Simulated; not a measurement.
## Run report: AlN, geometry relaxation (part 2 of 2)

The same run, continued: AlN (4 atoms in the cell); DFT, HSE06, plane waves, PAW, no spin polarisation; cutoff 420 eV, 6×6×4 k-mesh, Fermi–Dirac smearing of 0.02 eV. The structure was built on a prototype by a generator. The geometry comes from this level: r2SCAN.

Geometry of the input (Å; fractional positions):
```
3.2923  0.0000  0.0000
-1.6462  2.8513  0.0000
0.0000  0.0000  4.1370
Al 0.3333  0.6667  0.2500
Al 0.6667  0.3333  0.7500
N  0.6667  0.3333  0.2500
N  0.3333  0.6667  0.7500
```

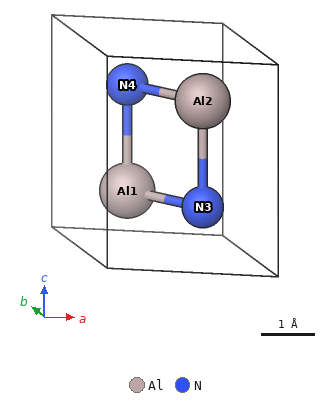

Figure 1. The geometry at step 1 of the log (ball-and-stick view of the cell of the calculation, seen slightly off an axis; atoms are numbered from 1 in the order of the input).

## What the program printed, continued
```
SCF iter   1: F=—  HF=-1848.995667 eV  |F-HF|=—  |Δ(HF+E_count)|=         —  Δρ=4.13e-6  dr2=4.59e-9  ethr=2.98e-9  ⟨swp⟩=6.7  Hψ=850  notcnv=0
preconditioner: auto → none  [insulator: Δε(μ)=4.752 eV  Ē_g=15.809 eV  σ=0.020 eV  W_gap=1.00  n_scr=8 (ndim 8)  ℏωp=23.9 eV  f_vac=0.000  D(μ)=0.00/eV (n_scr^D=0)]
SCF iter   2: F=—  HF=-1848.995667 eV  |F-HF|=—  |Δ(HF+E_count)|=  3.49e-10  Δρ=2.11e-6  dr2=1.34e-9  ethr=2.45e-11  ⟨swp⟩=3.2  Hψ=502  notcnv=0
iter 3 closing phase opened: the close's accurate solve read dr2=4.19e-11 eV against 4.00e-11 eV; the close is withheld, and while its budget lasts the loop goes on, solving accurately
SCF iter   3: F=-1848.995667 eV  HF=-1848.995667 eV  |F-HF|=1.82e-11  |Δ(HF+E_count)|=  7.51e-10  Δρ=4.47e-7  dr2=3.81e-11  ethr=7.51e-12  ⟨swp⟩=3.1  Hψ=1127  notcnv=0  defer=2
SCF iter   4: F=—  HF=-1848.995667 eV  |F-HF|=—  |Δ(HF+E_count)|=  1.14e-11  Δρ=4.65e-7  dr2=4.22e-11  ethr=1.00e-12  ⟨swp⟩=1.0  Hψ=252  notcnv=0
SCF iter   5: F=-1848.995667 eV  HF=-1848.995667 eV  |F-HF|=6.59e-12  |Δ(HF+E_count)|=  1.00e-11  Δρ=1.44e-7  dr2=8.03e-12  ethr=1.00e-12  ⟨swp⟩=3.0  Hψ=588  notcnv=0
SCF 6 converged in 5 iterations: F = -1848.995667 eV  dr2 = 8.03e-12
  Residual-converged pass: the last iteration was solved by the pass's rule, and is the pass (adopted: true)  max |occ|·‖R‖ = 1.2e-7 eV (tolerance 1.3e-7 eV)  dr2=8.03e-12  dr2_onsite=5.15e-13
hybrid outer 2: dexx = +1.817e-9 eV, tail = 5.39e-11 eV, Δε = 8.82e-5 eV (about 2.14e-6 eV left of the loop's levels)
relax step   2: F+E_penalty+E_count = -1848.99566690 eV  Δ(F+E_penalty+E_count) = -3.368e-4 eV  max|allowed force component| = 3.469e-17 eV/Å  Δτ_max = 0.0000 Å  P = -0.353 GPa  Ω = 38.776 Å³  energy of the carried Pulay correction = +1.431e-4 eV  (10 SCF iters, accepted)
Crystal: 4 atoms, lattice volume = 38.716 Å³
Exchange kernel: α = 0.2500, screened, ω = 0.2079 Å⁻¹, Wigner–Seitz truncation, v(0) = 1042.0285 eV·Å³, q-mesh 6×6×4, nearest image of the exchange supercell L = 16.53 Å, pair-density grid 15×15×20, without the augmentation charges, whose exchange is taken in its separable form by FFT convolution over the k-point mesh (sized by the pseudopotential files, 20×20×30 at the most), smooth part of the exact exchange by density-matrix convolution
Frozen-core exchange: fock
iter 1 solved again at ethr=1.07e-6 eV; its pass at ethr=1.00e-1 eV (dr2=1.71e-4 eV) is discarded
SCF iter   1: F=—  HF=-1848.995888 eV  |F-HF|=—  |Δ(HF+E_count)|=         —  Δρ=4.52e-4  dr2=9.33e-5  ethr=1.07e-6  ⟨swp⟩=4.6  Hψ=1083  notcnv=0
preconditioner: auto → none  [insulator: Δε(μ)=4.770 eV  Ē_g=15.826 eV  σ=0.020 eV  W_gap=1.00  n_scr=8 (ndim 8)  ℏωp=23.9 eV  f_vac=0.000  D(μ)=0.00/eV (n_scr^D=0)]
iter 2 solved again at ethr=2.60e-8 eV; its pass at ethr=5.30e-7 eV (dr2=4.16e-6 eV) is discarded
SCF iter   2: F=—  HF=-1848.995860 eV  |F-HF|=—  |Δ(HF+E_count)|=   2.84e-5  Δρ=1.30e-4  dr2=6.37e-6  ethr=2.60e-8  ⟨swp⟩=2.9  Hψ=1020  notcnv=0
SCF iter   3: F=—  HF=-1848.995881 eV  |F-HF|=—  |Δ(HF+E_count)|=   2.10e-5  Δρ=1.46e-4  dr2=5.75e-6  ethr=2.60e-8  ⟨swp⟩=3.6  Hψ=610  notcnv=0  defer=2
SCF iter   4: F=—  HF=-1848.995879 eV  |F-HF|=—  |Δ(HF+E_count)|=   2.06e-6  Δρ=2.54e-5  dr2=2.33e-7  ethr=2.60e-8  ⟨swp⟩=3.1  Hψ=569  notcnv=0  defer=1
SCF iter   5: F=-1848.995878 eV  HF=-1848.995878 eV  |F-HF|=8.89e-10  |Δ(HF+E_count)|=   5.09e-8  Δρ=2.91e-6  dr2=1.09e-8  ethr=1.02e-9  ⟨swp⟩=3.2  Hψ=560  notcnv=0
SCF 7 stopped early in 5 iterations: F = -1848.995878 eV  dr2 = 1.09e-8
hybrid outer 1: dexx = +2.352e-5 eV, tail = 1.03e-7 eV
Exchange kernel: α = 0.2500, screened, ω = 0.2079 Å⁻¹, Wigner–Seitz truncation, v(0) = 1042.0285 eV·Å³, q-mesh 6×6×4, nearest image of the exchange supercell L = 16.53 Å, pair-density grid 15×15×20, without the augmentation charges, whose exchange is taken in its separable form by FFT convolution over the k-point mesh (sized by the pseudopotential files, 20×20×30 at the most), smooth part of the exact exchange by density-matrix convolution
Frozen-core exchange: fock
SCF iter   1: F=—  HF=-1848.995879 eV  |F-HF|=—  |Δ(HF+E_count)|=         —  Δρ=4.21e-6  dr2=4.39e-9  ethr=3.21e-9  ⟨swp⟩=6.5  Hψ=845  notcnv=0
preconditioner: auto → none  [insulator: Δε(μ)=4.765 eV  Ē_g=15.821 eV  σ=0.020 eV  W_gap=1.00  n_scr=8 (ndim 8)  ℏωp=23.9 eV  f_vac=0.000  D(μ)=0.00/eV (n_scr^D=0)]
SCF iter   2: F=—  HF=-1848.995879 eV  |F-HF|=—  |Δ(HF+E_count)|=  2.09e-10  Δρ=2.07e-6  dr2=1.19e-9  ethr=2.31e-11  ⟨swp⟩=3.3  Hψ=522  notcnv=0
SCF iter   3: F=—  HF=-1848.995879 eV  |F-HF|=—  |Δ(HF+E_count)|=   1.12e-9  Δρ=5.70e-7  dr2=6.99e-11  ethr=6.47e-12  ⟨swp⟩=3.2  Hψ=523  notcnv=0  defer=2
SCF iter   4: F=-1848.995879 eV  HF=-1848.995879 eV  |F-HF|=6.37e-12  |Δ(HF+E_count)|=  9.55e-12  Δρ=1.86e-7  dr2=1.22e-11  ethr=1.00e-12  ⟨swp⟩=2.8  Hψ=445  notcnv=0
SCF 8 converged in 4 iterations: F = -1848.995879 eV  dr2 = 1.22e-11
  Residual-converged pass: ⟨swp⟩=3.0  Hψ=579  notcnv=0  max |occ|·‖R‖ = 1.3e-7 eV (tolerance 1.3e-7 eV)  dr2=1.10e-11  dr2_onsite=8.07e-13  max |Δocc| = 0.0e0
hybrid outer 2: dexx = +2.175e-9 eV, tail = 6.55e-11 eV, Δε = 1.05e-4 eV (about 2.69e-6 eV left of the loop's levels)
relax step   3: F+E_penalty+E_count = -1848.99587949 eV  Δ(F+E_penalty+E_count) = -2.126e-4 eV  max|allowed force component| = 1.781e-16 eV/Å  Δτ_max = 0.0000 Å  P = +0.002 GPa  Ω = 38.716 Å³  energy of the carried Pulay correction = +2.888e-4 eV  (9 SCF iters, accepted)
Exchange kernel: α = 0.2500, screened, ω = 0.2079 Å⁻¹, Wigner–Seitz truncation, v(0) = 1042.0285 eV·Å³, q-mesh 6×6×4, nearest image of the exchange supercell L = 16.53 Å, pair-density grid 15×15×20, without the augmentation charges, whose exchange is taken in its separable form by FFT convolution over the k-point mesh (sized by the pseudopotential files, 20×20×30 at the most), smooth part of the exact exchange by density-matrix convolution
Frozen-core exchange: fock
iter 1 solved again at ethr=2.64e-10 eV; its pass at ethr=1.00e-1 eV (dr2=4.22e-8 eV) is discarded
SCF iter   1: F=—  HF=-1848.995616 eV  |F-HF|=—  |Δ(HF+E_count)|=         —  Δρ=1.50e-5  dr2=1.73e-8  ethr=2.64e-10  ⟨swp⟩=17.7  Hψ=2252  notcnv=11
preconditioner: auto → none  [insulator: Δε(μ)=5.686 eV  Ē_g=16.327 eV  σ=0.020 eV  W_gap=1.00  n_scr=8 (ndim 8)  ℏωp=23.9 eV  f_vac=0.000  D(μ)=0.00/eV (n_scr^D=0)]
SCF iter   2: F=—  HF=-1848.995616 eV  |F-HF|=—  |Δ(HF+E_count)|=   1.38e-8  Δρ=6.81e-6  dr2=4.07e-9  ethr=9.80e-11  ⟨swp⟩=3.0  Hψ=564  notcnv=0
SCF iter   3: F=—  HF=-1848.995616 eV  |F-HF|=—  |Δ(HF+E_count)|=   4.81e-9  Δρ=3.11e-6  dr2=1.14e-9  ethr=1.56e-11  ⟨swp⟩=2.0  Hψ=424  notcnv=0
SCF iter   4: F=—  HF=-1848.995616 eV  |F-HF|=—  |Δ(HF+E_count)|=   1.76e-8  Δρ=2.24e-6  dr2=1.54e-9  ethr=2.17e-12  ⟨swp⟩=5.2  Hψ=1034  notcnv=0  defer=70
iter 5 solved again at ethr=1.00e-12 eV; its pass at ethr=2.17e-12 eV (dr2=5.17e-12 eV) is discarded
SCF iter   5: F=-1848.995616 eV  HF=-1848.995616 eV  |F-HF|=6.59e-11  |Δ(HF+E_count)|=  5.59e-10  Δρ=1.33e-7  dr2=9.19e-12  ethr=1.00e-12  ⟨swp⟩=2.0  Hψ=1379  notcnv=0
SCF 9 converged in 5 iterations: F = -1848.995616 eV  dr2 = 9.19e-12
hybrid outer 1: dexx = +1.707e-8 eV, tail = 6.60e-11 eV
Exchange kernel: α = 0.2500, screened, ω = 0.2079 Å⁻¹, Wigner–Seitz truncation, v(0) = 1042.0285 eV·Å³, q-mesh 6×6×4, nearest image of the exchange supercell L = 16.53 Å, pair-density grid 15×15×20, without the augmentation charges, whose exchange is taken in its separable form by FFT convolution over the k-point mesh (sized by the pseudopotential files, 20×20×30 at the most), smooth part of the exact exchange by density-matrix convolution
Frozen-core exchange: fock
SCF iter   1: F=—  HF=-1848.995616 eV  |F-HF|=—  |Δ(HF+E_count)|=         —  Δρ=2.59e-7  dr2=9.24e-12  ethr=2.50e-12  ⟨swp⟩=15.5  Hψ=1390  notcnv=0
preconditioner: auto → none  [insulator: Δε(μ)=4.765 eV  Ē_g=15.825 eV  σ=0.020 eV  W_gap=1.00  n_scr=8 (ndim 8)  ℏωp=23.9 eV  f_vac=0.000  D(μ)=0.00/eV (n_scr^D=0)]
SCF iter   2: F=-1848.995616 eV  HF=-1848.995616 eV  |F-HF|=1.36e-12  |Δ(HF+E_count)|=  3.18e-12  Δρ=1.08e-7  dr2=9.65e-13  ethr=1.00e-12  ⟨swp⟩=2.0  Hψ=420  notcnv=0
SCF 10 converged in 2 iterations: F = -1848.995616 eV  dr2 = 9.65e-13
  Residual-converged pass: ⟨swp⟩=2.9  Hψ=535  notcnv=0  max |occ|·‖R‖ = 1.3e-7 eV (tolerance 1.3e-7 eV)  dr2=9.73e-13  dr2_onsite=2.68e-14  max |Δocc| = 0.0e0
hybrid outer 2: dexx = +1.961e-12 eV, tail = 2.00e-12 eV, Δε = 3.82e-6 eV (about 6.06e-7 eV left of the loop's levels)
relax step   4: F+E_penalty+E_count = -1848.99561571 eV  Δ(F+E_penalty+E_count) = +2.638e-4 eV  max|allowed force component| = 1.769e-16 eV/Å  Δτ_max = 0.0000 Å  P = -0.012 GPa  Ω = 38.716 Å³  stress off target by 4.48e-2 GPa  SCF on the basis re-selected at this cell (its energy is not comparable with the rows above)  (7 SCF iters)
basis re-selected at this cell: Δ(F+E_penalty+E_count) = +2.638e-4 eV, ΔP = -0.014 GPa vs the last step (what re-selecting the basis moved, of the pressure what is left beyond the Pulay correction that the steps carried, after the strain that the cell walked since its last selection, with what the two solves' SCF thresholds leave and, on support functions, any second-order correction that the steps lacked; it is no measure of the basis error at this ecutwfc). This SCF's stress stands 4.48e-2 GPa from its target on what of the cell is left free (relax.cell.stress_tol is 5.00e-2 GPa) and its largest allowed force component is 1.77e-16 eV/Å (relax.f_tol is 5.00e-3 eV/Å): within both
hybrid SCF converged: 2 outer / 7 inner (+0 warm-up), last move |dexx| = 1.96e-12 eV, tail = 2.00e-12 eV
Stability not checked: this state was not tested for a lower state beside it, because the functional holds exact exchange (a hybrid, or Hartree-Fock), whose exchange loop this test does not read (fock_operator; see scf.lower_state_search)
Free energy (F): -1848.995616 eV
Frozen-core exchange: fock
Harris-Foulkes:  -1848.995616 eV  (|F-HF|=1.36e-12)
Internal energy: -1848.995616 eV  (E = F + TS)
E sigma→0 (E₀):  -1848.995616 eV
Fermi energy:    10.863614 eV
--- Per-component energies (eV) ---
  E_band       = 21.599965
  E_kinetic    = 324.122649
  E_local      = -428.827842  (includes V_loc(G=0)·N_el)
  E_nonlocal   = 107.374691
  E_hartree    = 153.272786
  E_xc         = -166.334395
  E_vxc        = -175.439605  (∫ρ·V_xc dr)
  E_exx        = -36.164283  (= α·E_x^exact, valence–valence)
  E_paw        = -1193.458161  (= ΣΔE_a)
  E_vpaw       = -39.847129  (= ΣTr[D̂ρ^β])
  E_aug_tail   = 0.000193  (compensation charges beyond the density's cutoff)
  E_ewald      = -608.847263
  E_core_change = -0.133989  (= ΣΔE_core)
  E_smearing   = -0.000000  (= −TS)
  E_closure    = -0.000000  (closes the sum)
  Σ components = -1848.995616   (vs F -1848.995616, Δ=2.27e-13)
--- Forces (eV/Å), atoms counted from 1 ---
  atom   1  Al    -0.00000000    -0.00000000     0.00000000
  atom   2  Al     0.00000000     0.00000000    -0.00000000
  atom   3  N     -0.00000000    -0.00000000     0.00000000
  atom   4  N      0.00000000     0.00000000    -0.00000000
  max |Σ_I F_I| component: 3.70e-17 eV/Å
--- Stress (GPa, compression-positive) ---
        0.005058       0.000000      -0.000000
        0.000000       0.005058      -0.000000
       -0.000000      -0.000000      -0.044843
  P = ⅓ Tr σ = -0.0116 GPa (-0.116 kbar)
--- Band table (eV; the first three rows and the last of 21) ---
  k-point 0: bands = ["-10.0884", "-6.0842", "0.9017", "4.8692", "4.8692", "6.7344", "6.7344", "8.4812", "13.2460", "14.5058"]
  k-point 1: bands = ["-9.6727", "-6.9674", "2.0471", "5.1173", "5.1173", "6.4383", "6.4383", "7.0150", "14.3577", "15.1662"]
  k-point 2: bands = ["-8.5126", "-8.5126", "4.4353", "4.4353", "5.7526", "5.7526", "5.7526", "5.7526", "15.7165", "15.7165"]
  k-point 20: bands = ["-7.0909", "-7.0909", "0.9812", "0.9812", "2.8661", "2.8661", "7.5995", "7.5995", "16.8732", "16.8732"]
  guard bands above this table: 2 of the run's 12 bands. The solve was not asked for them (output.publish_guard_bands: true or output.eigenvalues: true publishes all)
--- Relaxed structure (3 steps of the walk, 3 accepted, 1 SCFs on fresh bases) ---
  F+E_penalty+E_count = -1848.99561571 eV   max|allowed force component| = 1.769e-16 eV/Å   (the final SCF, on the basis selected at the relaxed cell)
  cell:  # Å, volume = 38.7163 Å³
    - [3.2892364224950916, 2.8840293148616822e-11, -1.2881373708427224e-19]
    - [-1.6446182112725223, 2.848562300919374, 6.440686854311685e-20]
    - [-1.618593361511921e-19, 3.76444226672435e-33, 4.132119663614102]
  atoms:
    - { symbol: Al, position: [0.33333333333333337, 0.6666666666666666, 0.25] }
    - { symbol: Al, position: [0.6666666666666667, 0.3333333333333333, 0.75] }
    - { symbol: N, position: [0.6666666666666667, 0.3333333333333333, 0.25] }
    - { symbol: N, position: [0.33333333333333337, 0.6666666666666666, 0.75] }
```

## File rho_z.tsv
```
# z_ang	rho[e/angstrom^3]
# format = dft-planar-average/11
# lattice	3.289236422	0.000000000	-0.000000000
# lattice	-1.644618211	2.848562301	0.000000000
# lattice	-0.000000000	0.000000000	4.132119664
# sites	4
# site	13	-0.000000000	1.899041534	1.033029916
# site	13	1.644618211	0.949520767	3.099089748
# site	7	1.644618211	0.949520767	1.033029916
# site	7	-0.000000000	1.899041534	3.099089748
0.000000	2.111267e-1
0.137737	2.224824e-1
0.275475	2.580537e-1
0.413212	3.207869e-1
0.550949	4.118919e-1
0.688687	5.182609e-1
0.826424	6.077121e-1
0.964161	6.547195e-1
1.101899	6.547195e-1
1.239636	6.077121e-1
1.377373	5.182609e-1
1.515111	4.118919e-1
1.652848	3.207869e-1
1.790585	2.580537e-1
1.928323	2.224824e-1
2.066060	2.111267e-1
2.203797	2.224824e-1
2.341534	2.580537e-1
2.479272	3.207869e-1
2.617009	4.118919e-1
2.754746	5.182609e-1
2.892484	6.077121e-1
3.030221	6.547195e-1
3.167958	6.547195e-1
3.305696	6.077121e-1
3.443433	5.182609e-1
3.581170	4.118919e-1
3.718908	3.207869e-1
3.856645	2.580537e-1
3.994382	2.224824e-1
```

## File v_z.tsv
```
# z_ang	v_es[eV]	v_tot[eV]
# format = dft-planar-average/11
# xc	hse06
# density_cutoff_ev	1680
# datasets	Al=:simpson_from_first_knot:soft:fock:shift=0	N=:simpson_from_first_knot:soft:fock:shift=0
# lattice	3.289236422	0.000000000	-0.000000000
# lattice	-1.644618211	2.848562301	0.000000000
# lattice	-0.000000000	0.000000000	4.132119664
# sites	4
# site	13	-0.000000000	1.899041534	1.033029916
# site	13	1.644618211	0.949520767	3.099089748
# site	7	1.644618211	0.949520767	1.033029916
# site	7	-0.000000000	1.899041534	3.099089748
0.000000	8.933341e0	1.192724e0
0.137737	8.510142e0	6.391075e-1
0.275475	7.346353e0	-7.865619e-1
0.413212	5.458137e0	-3.048873e0
0.550949	3.145579e0	-6.023092e0
0.688687	9.184413e-1	-8.983102e0
0.826424	-8.413249e-1	-1.122753e1
0.964161	-1.815391e0	-1.245869e1
1.101899	-1.815391e0	-1.245869e1
1.239636	-8.413249e-1	-1.122753e1
1.377373	9.184413e-1	-8.983102e0
1.515111	3.145579e0	-6.023092e0
1.652848	5.458137e0	-3.048873e0
1.790585	7.346353e0	-7.865619e-1
1.928323	8.510142e0	6.391075e-1
2.066060	8.933341e0	1.192724e0
2.203797	8.510142e0	6.391075e-1
2.341534	7.346353e0	-7.865619e-1
2.479272	5.458137e0	-3.048873e0
2.617009	3.145579e0	-6.023092e0
2.754746	9.184413e-1	-8.983102e0
2.892484	-8.413249e-1	-1.122753e1
3.030221	-1.815391e0	-1.245869e1
3.167958	-1.815391e0	-1.245869e1
3.305696	-8.413249e-1	-1.122753e1
3.443433	9.184413e-1	-8.983102e0
3.581170	3.145579e0	-6.023092e0
3.718908	5.458137e0	-3.048873e0
3.856645	7.346353e0	-7.865619e-1
3.994382	8.510142e0	6.391075e-1
```

## Trajectory as extended XYZ (Å, eV, eV/Å), 4 frames, from step=1 to step=4
```
4
Lattice="3.2923 0.0000 0.0000 -1.6462 2.8513 0.0000 0.0000 0.0000 4.1370" Properties=species:S:1:pos:R:3:forces:R:3 step=1 energy=-1848.99533 pressure_GPa=-0.70
Al    0.0000    1.9008    1.0342    0.0000   0.0000   0.0000
Al    1.6462    0.9504    3.1027    0.0000   0.0000   0.0000
N     1.6462    0.9504    1.0342    0.0000   0.0000   0.0000
N     0.0000    1.9008    3.1027    0.0000   0.0000   0.0000
4
Lattice="3.2907 0.0000 0.0000 -1.6454 2.8499 0.0000 0.0000 0.0000 4.1347" Properties=species:S:1:pos:R:3:forces:R:3 step=2 energy=-1848.99567 pressure_GPa=-0.35
Al    0.0000    1.8999    1.0337    0.0000   0.0000   0.0000
Al    1.6454    0.9500    3.1010    0.0000   0.0000   0.0000
N     1.6454    0.9500    1.0337    0.0000   0.0000   0.0000
N     0.0000    1.8999    3.1010    0.0000   0.0000   0.0000
4
Lattice="3.2892 0.0000 0.0000 -1.6446 2.8486 0.0000 0.0000 0.0000 4.1321" Properties=species:S:1:pos:R:3:forces:R:3 step=3 energy=-1848.99588 pressure_GPa=0.00
Al    0.0000    1.8990    1.0330    0.0000   0.0000   0.0000
Al    1.6446    0.9495    3.0991    0.0000   0.0000   0.0000
N     1.6446    0.9495    1.0330    0.0000   0.0000   0.0000
N     0.0000    1.8990    3.0991    0.0000   0.0000   0.0000
4
Lattice="3.2892 0.0000 0.0000 -1.6446 2.8486 0.0000 0.0000 0.0000 4.1321" Properties=species:S:1:pos:R:3:forces:R:3 step=4 energy=-1848.99562 pressure_GPa=-0.01
Al    0.0000    1.8990    1.0330    0.0000   0.0000   0.0000
Al    1.6446    0.9495    3.0991    0.0000   0.0000   0.0000
N     1.6446    0.9495    1.0330    0.0000   0.0000   0.0000
N     0.0000    1.8990    3.0991    0.0000   0.0000   0.0000
```

## Summary

| quantity | value |
| --- | --- |
| outcome | converged |
| space group (tolerance 0.01 Å) | P6₃/mmc (194) |
| electrons treated | 16 |
| free energy | −1848.9956 eV |
| Fermi energy | 10.864 eV |
| gap on the k-point mesh | 4.76 eV |
| pressure | −0.01 GPa |
| final volume | 38.72 Å³ |
| largest force (length of the vector) at the end | under 0.001 eV/Å |
| final cell | a = 3.289 Å, b = 3.289 Å, c = 4.132 Å, α = 90.00°, β = 90.00°, γ = 120.00° |
| hardware | 2 threads of Arm Neoverse N1, 90 GiB of memory available, shared host |
| wall time | 59 s (CPU time 1.9 min) |
| peak memory | 0.8 GiB |
